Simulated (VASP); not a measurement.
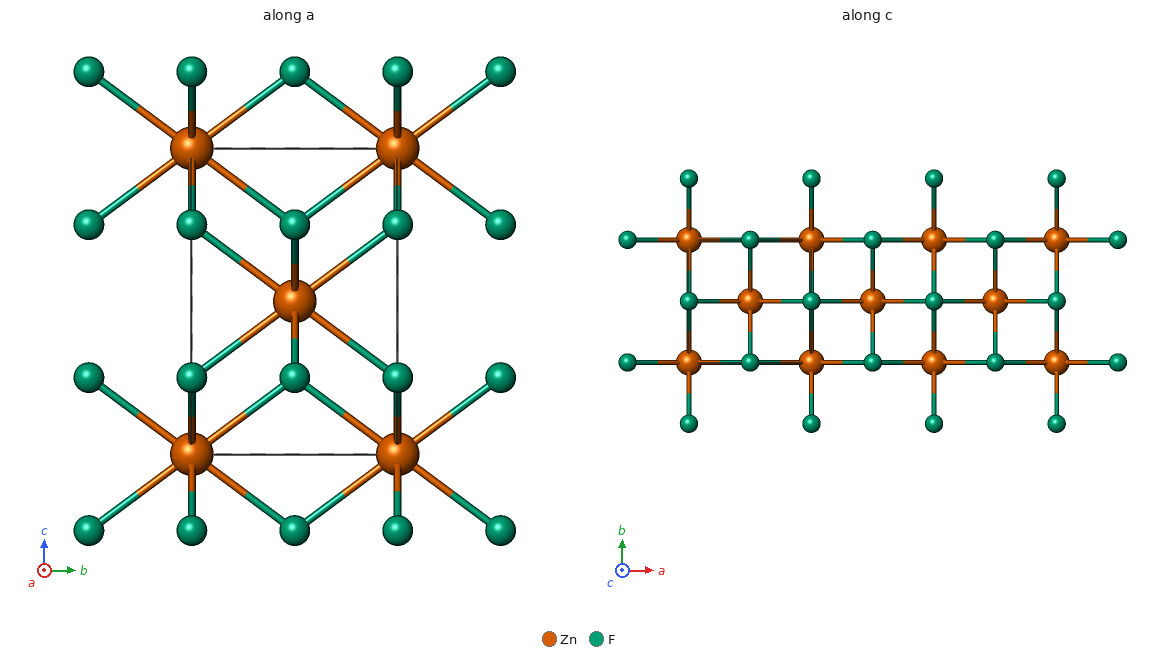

View along the a axis and along the c axis, drawn as a ball-and-stick model. Solid lines give the conventional unit cell, repeated here 3×1×1 times. A few atoms beyond the faces are included.

ZnF₂, space group I4/mmm (No. 139), a = 3.36 Å, b = 3.36 Å, c = 4.99 Å, α = 90.00°, β = 90.00°, γ = 90.00°.

Calculation details: VASP, DFT, r2SCAN, plane waves, PAW; plane waves up to 520 eV, k-points about 0.28 Å⁻¹ apart, Gaussian smearing of 0.01 eV.

### Is the electronic structure metallic or gapped?

An insulator at this level, with a gap of 4.65 eV, indirect; the smallest direct gap is 5.17 eV.

### Which way would the volume go on relaxing?

The computed pressure is 18.4 GPa (compressed: it would expand). The stress isn't hydrostatic: its largest component is 22.6 GPa in size.

The starting point was a structure type filled with these elements by a generator (whether the compound takes this form wasn't checked). The cell was then strained or its atoms displaced on purpose. It was run through VASP as a DFT input.

At this level of theory the cell isn't at rest (compressed, at 18 GPa), so its distances can differ from those at equilibrium, the more so the softer the solid.

Cost: the r2SCAN single point behind this (3 atoms in its input) took 2.6 min (wall time) on one MPI rank of Intel Xeon Platinum 8488C. Command: `mpirun -np 1 vasp_std`. The host was shared with other jobs, which can slow a run.
